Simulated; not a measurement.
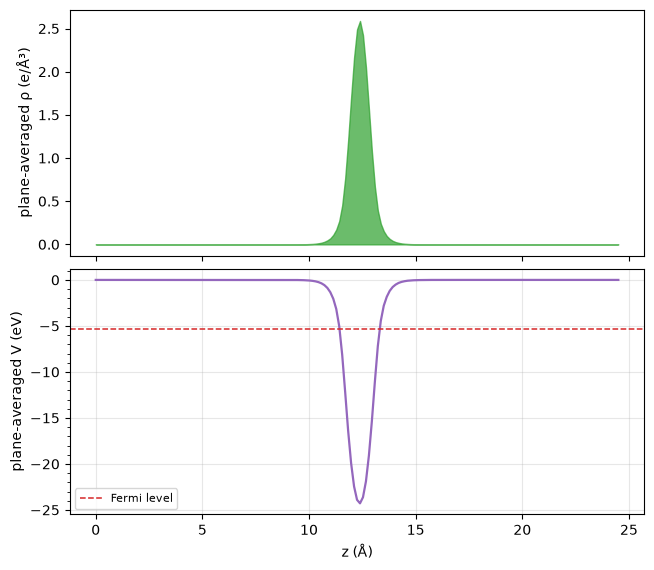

The picture shows: Au. Plane average of the electrostatic potential energy of an electron and of the valence charge density (pseudo) across the slab.

A structure generated by program, which may or may not match a known phase; computed without spin polarisation.

These are results of an electronic-structure code, DFT PBE, scalar-relativistic, plane waves, PAW, not measurements.

In a PAW calculation such maps are meaningful between the atoms, not at the nuclei.

How far below the vacuum level is the Fermi level?

The potential is flat in the vacuum, 5.29 eV above the Fermi level; this is the work function, the same on both faces.

How thick is the slab, and how wide the vacuum?

The outermost nuclei are 0.0 Å apart, in 1 atomic plane; the rest of the cell's height, 24.6 Å, is vacuum.

The PBE cell relaxation behind this (3 atoms in its input) took 55 s (wall time) on one thread of AMD EPYC 9R14 (Zen 4), with a peak memory of 0.76 GiB. The host was shared with other jobs. The program was a development build.
